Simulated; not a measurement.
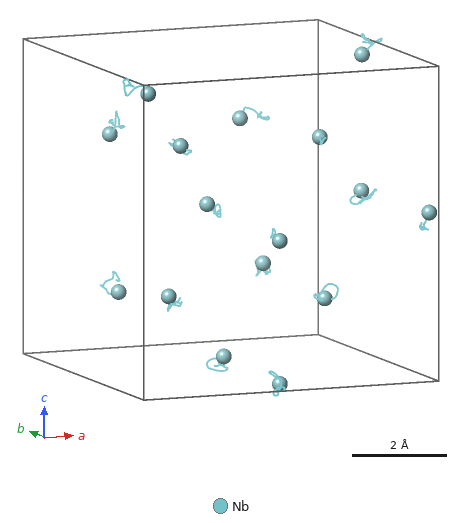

First-principles dynamics of a 16-atom cell of Nb, 447 fs long. It starts from the last geometry of an earlier run, with fresh velocities. Lines trace each atom's path, in the colour of its element; spheres stand at the starting positions. Seen slightly off an axis in the simulation cell.

The calculation used DFT PBEsol, scalar-relativistic, plane waves, PAW. Set-up: plane-wave cutoff 420 eV; k-point mesh 2 × 2 × 2; Fermi-Dirac smearing 0.17 eV; low-accuracy preset; volume 1.1 times that of the reference cell; Langevin thermostat (NVT); set temperature 1600 K, then to 300 K over 112 steps, then to 300 K over 37 steps; time step 3 fs; friction 0.02 per fs.

### Describe the motion.

Root-mean-square distances from the starting positions over the second half, with the common drift of all atoms taken out: Nb 0.39 Å. That is small against the typical shortest distance between atoms in the first frame, about 2.6 Å: the atoms vibrate about their sites and the arrangement holds. Under the programmed temperature the kinetic temperature goes from 1679 K (first eighth) to 448 K (last eighth), with a peak of 2163 K. That is well off the final set point of 300 K. The potential energy in the second half lies on average 257 meV per atom below the first frame. The first frame is far from relaxed (forces up to 3.5 eV/Å), so much of the motion is the structure settling.

Limits of the set-up: the k-point mesh may be coarse for a cell with partly filled bands; the program's low-accuracy preset was used.

Cost: 17 min on 2 threads of Arm Neoverse V2 (shared host), peak memory 0.98 GiB.
